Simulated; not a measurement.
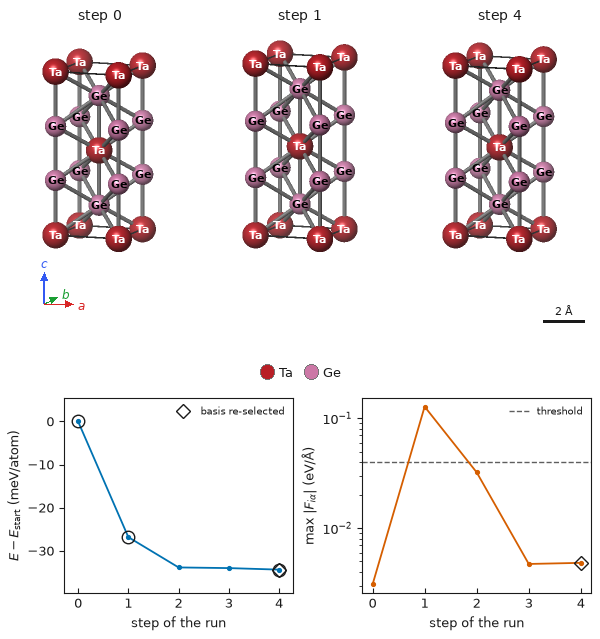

Frames of a relaxation of a crystal of TaGe₂ (built on the MoSi2 (C11b)_139 type) (coarse preliminary run), marked on the history of the run. Style: ball-and-stick. Shown: the conventional cell (2 times the calculation's cell), slightly off an axis. Lengths and directions refer to the drawn axes.

Case: MoSi2 (C11b) type (I4/mmm, No. 139).

Computed with DFT PBE, scalar-relativistic, plane waves, PAW.

The input:
```yaml
crystal:
  lattice:
    - [-1.680534235, 1.680534235, 4.1225605451]
    - [1.680534235, -1.680534235, 4.1225605451]
    - [1.680534235, 1.680534235, -4.1225605451]
  atoms:
    - { symbol: Ta, position: [0.0, 0.0, 0.0] }
    - { symbol: Ge, position: [0.665, 0.665, 0.0] }
    - { symbol: Ge, position: [0.335, 0.335, 0.0] }
basis:
  ecutwfc: 420
kpoints:
  mp_grid: { grid: [8, 8, 8] }
hamiltonian:
  xc: pbe
scf:
  occupations: { method: gaussian, width: 0.1 }
  lower_state_search: "off"
output:
  forces: true
  stress: true
  eigenvalues: true
relax:
  adjacent_minimum: "off"
  f_tol: 0.04
  max_steps: 70
  cell: { stress_tol: 0.4 }
```

Run as
```bash
dft run input.yaml --threads 1 --pin off --max-ram 2560MiB --backend cpu --events-out ev --progress --plain --runs-dir out
```

**Describe the path.**

The largest moves relative to the cell, 0.010 Å, are those of Ge2 and Ge3. Ge2 goes along −c. Ta stays in place. Cell: a = b 3.361 → 3.398 Å (+1.1 %), c 8.245 → 8.547 Å (+3.7 %). Volume +5.9 %. Some distances before and after: Ta1–Ge2 2.762 → 2.873 Å, Ge2–Ge3 2.721 → 2.801 Å, Ge2–Ge3 (another image) 2.759 → 2.818 Å, Ta1–Ge2 (another image) 2.738 → 2.781 Å. The space group stays I4/mmm (No. 139). After 3 accepted moves (4 points after the start) the energy has fallen by 34.3 meV per atom. The largest force component goes from 0.0031 to 0.0048 eV/Å. Pressure: 10.27 GPa at the start and 0.05 GPa at the end. The SCF was repeated once at an unchanged geometry on a basis and grid sized afresh for the cell, which shifted the energy by 0.4 meV per atom at most. The run took 23 s on 1 thread of Arm Neoverse V1, on a shared host, peak memory 0.37 GiB. From step 0 to 1: volume +9.1 %, energy −26.8 meV per atom. From step 1 to 4: volume −2.9 %, energy −7.5 meV per atom.
